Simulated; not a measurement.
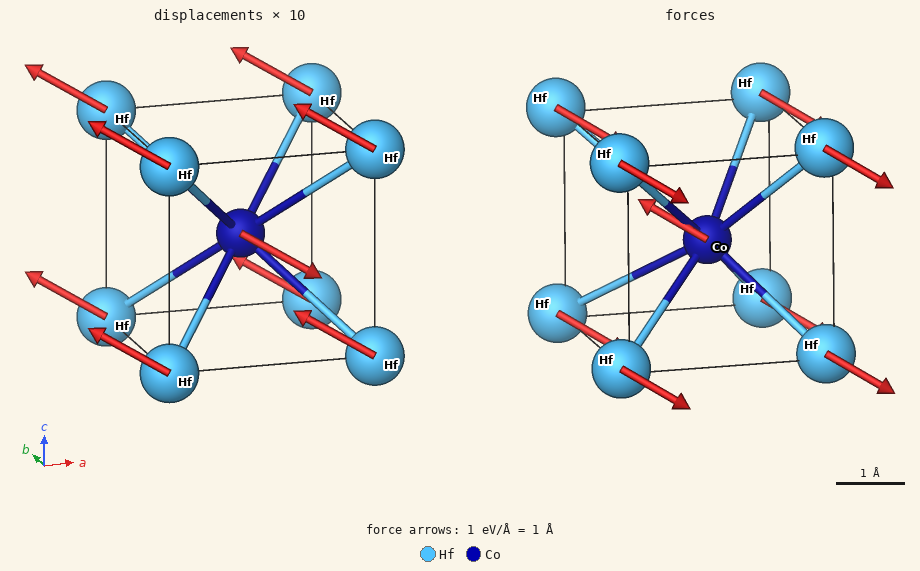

Left: solid HfCo (built on the CsCl type), with red arrows for the displacements applied to it (without the part that the change of the cell carries along). Right: the displaced structure with the computed forces. Besides, the cell is strained by +0.7 % along [2 1 −3], +0.2 % along [1 −2 0], −1.5 % along [2 1 2] (volume −0.6 %). Style: ball-and-stick. Shown: the cell of the calculation, slightly off an axis.

All numbers below come from an electronic-structure code, DFT PBE, scalar-relativistic, plane waves, PAW. Set-up: plane-wave cutoff 420 eV; k-point mesh 10 × 10 × 10; occupations gaussian; smearing width 0.05 eV; collinear spin.

Q: How do the forces relate to the distortion?

A: Atoms are displaced by 0.14 Å relative to the cell: Co 0.14 Å along [2 −1 −1], Hf 0.14 Å along [−2 1 1]. No relaxation follows. Energy change: +88.3 meV per atom. The pressure goes from −0.1 to 3.9 GPa. The principal stresses (compression positive) are 6.1 GPa along [1 −2 −2], 3.3 GPa along [2 −1 2], 2.2 GPa along [2 2 −1]. The largest forces, 1.2 eV/Å, act on Hf and Co; on the Co atom it points along [−3 2 2]. The forces point straight back along the displacements (cosine −1.00). The absolute magnetisation per cell goes from 1.11 to 0.82 μB (net moment 0.81 and 0.64 μB). Some distances before and after: Co–Hf 2.741 → 2.485 to 3.018 Å. The space group (tolerance 0.01 Å) goes from Pm-3m (No. 221) to P1 (No. 1).

Of two timed runs behind this (PBE single point; inputs of 2 atoms), the shorter took 8 s of wall time and the longer 1.8 min, on 2 threads of Arm Neoverse V1. Launch command: `dft run input.yaml --threads 2 --pin off --max-ram 2662MiB --backend cpu --events-out ev --progress --plain --runs-dir out`. The hosts were shared with other jobs. The program was a development build.
